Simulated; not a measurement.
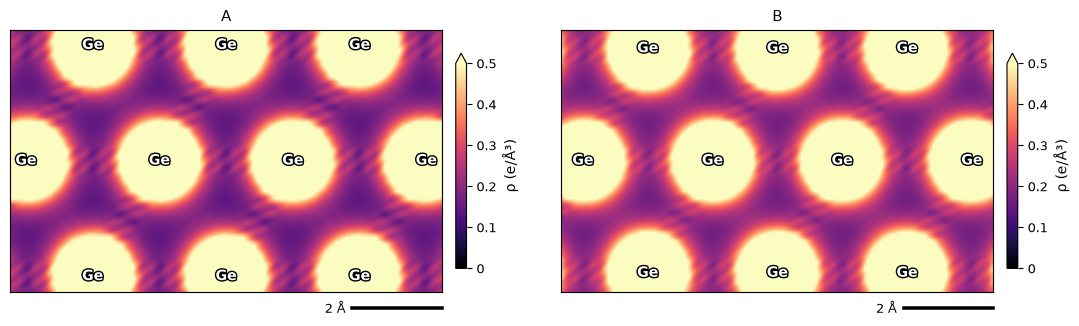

Ge. The valence charge density (pseudo) of two cells that differ in size, on the (100) plane of each (indices in the axes of the calculation cell), at one length scale and on one colour scale; one has 17.2 and the other 18.8 Å³ an atom.

These are results of DFT, PBE, plane waves (420 eV) with PAW, scalar-relativistic, not measurements.

The larger cell:

```xyz
1
Lattice="0.0000 2.1096 2.1096 2.1096 0.0000 2.1096 2.1096 2.1096 0.0000" Properties=species:S:1:pos:R:3 pbc="T T T"
Ge    0.0000    0.0000    0.0000
```

The smaller cell: a = 2.898 Å, b = 2.898 Å, c = 2.898 Å, α = 60.00°, β = 60.00°, γ = 60.00°.

Q: Which is the denser cell? Describe the effect of the change.

A: Panel B is the smaller cell, by 8 % in volume. From the larger cell to the smaller, the shortest Ge–Ge contact goes from 2.98 to 2.90 Å, and the density at its midpoint from 0.2 to 0.23 e/Å³; the pressure goes from 3.0 to 11 GPa.

Cost: of two timed runs behind this (PBE equation of state), the shorter took 2.5 s of wall time and the longer 2.6 s, on one thread of Intel Xeon Platinum 8259CL (Skylake/Cascade Lake). The hosts were shared with other jobs. The program was a development build.
